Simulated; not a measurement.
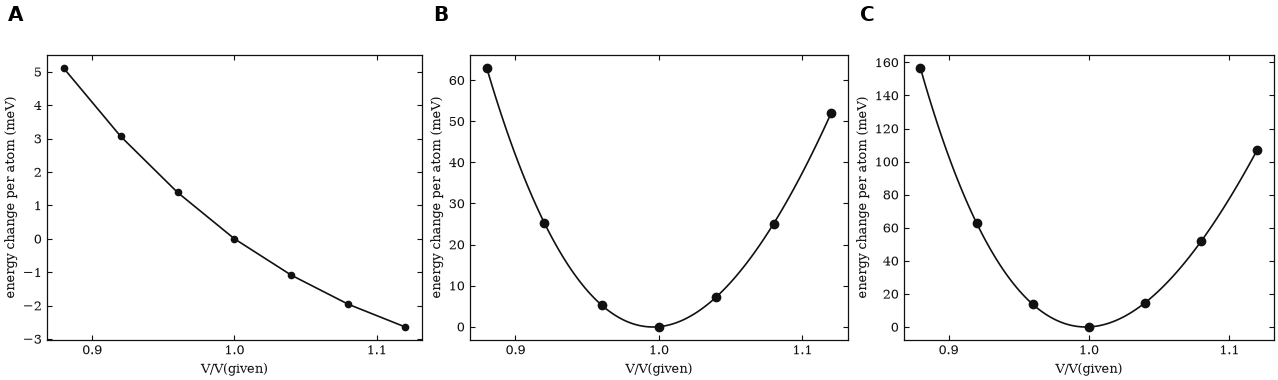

Each panel shows the energy change per atom against V/V(given) for one of these solids: Fe, P6_3/mmc (No. 194), 10.4 Å³/atom; Hg, Fm-3m (No. 225), 108.8 Å³/atom; Sc, P6_3/mmc (No. 194), 25.5 Å³/atom.

Computed with an electronic-structure code: plane-wave DFT, scalar-relativistic PAW made under PBE with cores redone for the functional, no dispersion; the given relaxed cell is scaled uniformly, energy at zero smearing counts from the unscaled cell, pressure at the given Fermi-Dirac smearing is positive in compression. Level: revPBE, no spin polarisation.

Match the panels to the solids.

Answer. A is Hg (energy change per atom from −2.64 meV to 5.11 meV); B is Sc (energy change per atom from 0.00 meV to 62.93 meV, V0 25.37 Å³/atom, B0 49.8 GPa); C is Fe (energy change per atom from 0 meV to 157 meV, V0 10.4 Å³/atom, B0 274 GPa).

For Fe, limits of the calculation: held non-magnetic: a magnetic state may lie lower.

For Hg, limits of the calculation: no dispersion: the cell expands far past the measured one; the volumes run don't bracket the minimum of the energy, so any equilibrium value is extrapolated.

Run times: 21 timed runs behind this (revPBE equation of state) took 0.7 to 7.1 s of wall time each (median 2.7 s), on 2 threads of various Arm Neoverse and Intel Xeon processors. The hosts were shared with other jobs. The program was a development build.
